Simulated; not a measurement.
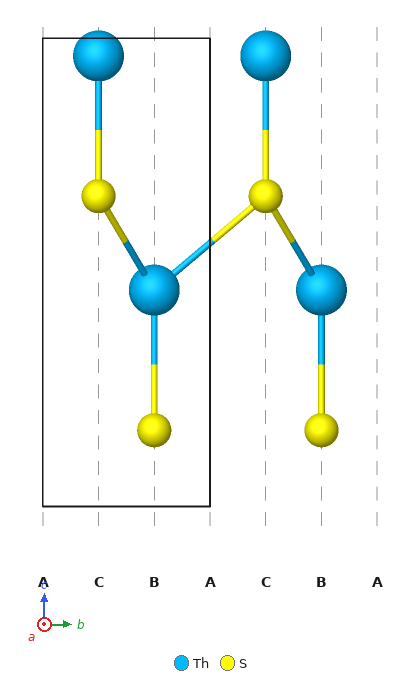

The picture looks along a close-packed row of the hexagonal mesh; c points upwards. The dashed lines mark the three columns A (0, 0), B (1/3, 2/3) and C (2/3, 1/3). The sequence starts with the first layer at or above the cell's origin.

System ThS (space group P6_3mc, No. 186); source of the atomic positions: the end point of a relaxation at fixed volume with the program, DFT PBEsol, scalar-relativistic, plane waves, PAW; the starting structure was generated, so it need not be a known form of this composition.

### Give the sequence of layers in one repeat, with element and column.

S(B) – Th(B) – S(C) – Th(C) (four layers in 9.00 Å).

### How are the S layers alone stacked?

S layers alone: BC, the hexagonal type.

### Which positions between or in the S layers do the other atoms fill?

Th: two tetrahedral sites (per hexagonal cell).

### What short polytype symbol fits?

Polytype symbol 2H, the symbol of a tetrahedral polytype (number of double layers in the repeat and lattice).

Heights of the layers:

| layer | atoms (column) | height (Å) | to next (Å) |
| --- | --- | --- | --- |
| 1 | S(B) | 1.47 | 2.69 |
| 2 | Th(B) | 4.16 | 1.81 |
| 3 | S(C) | 5.97 | 2.69 |
| 4 | Th(C) | 8.66 | 1.81 |

The PBEsol fixed-volume relaxation behind this (4 atoms in its input) took 30 s of wall time on 4 threads (processor not recorded). The program was a development build.
